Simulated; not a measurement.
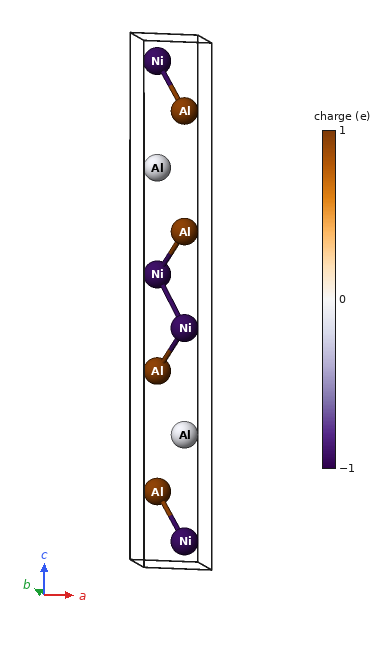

Ball-and-stick drawing of the structure, looking slightly off an axis. The wireframe shows the simulation cell. The atoms of this Al₃Ni₂ cell are coloured by their Bader charge.

Results below were computed with DFT PBE, scalar-relativistic, plane waves, PAW; the settings were a kinetic-energy cutoff of 420 eV, an 18×18×2 sampling of the Brillouin zone, Gaussian smearing of 0.1 eV, no spin polarisation (a spin-restricted run, not always the ground state).

### What do the colours say about charge transfer?

Most positive: Al; most negative: Ni. Charges: about Al -0.1 to +1.0 e; Ni -0.9 e.

The starting point was a structure type filled with these elements by a generator (whether the compound takes this form wasn't checked). Earlier steps of the study may have refined or changed the cell and positions. A calculation with the program used it as input.

The PBE single point behind this (10 atoms in its input) needed 2.1 min of wall time on one thread of Intel Xeon 6975P-C (Granite Rapids), with a peak memory of 1 GiB. The host was shared, so the time is rough. The program was a development build.
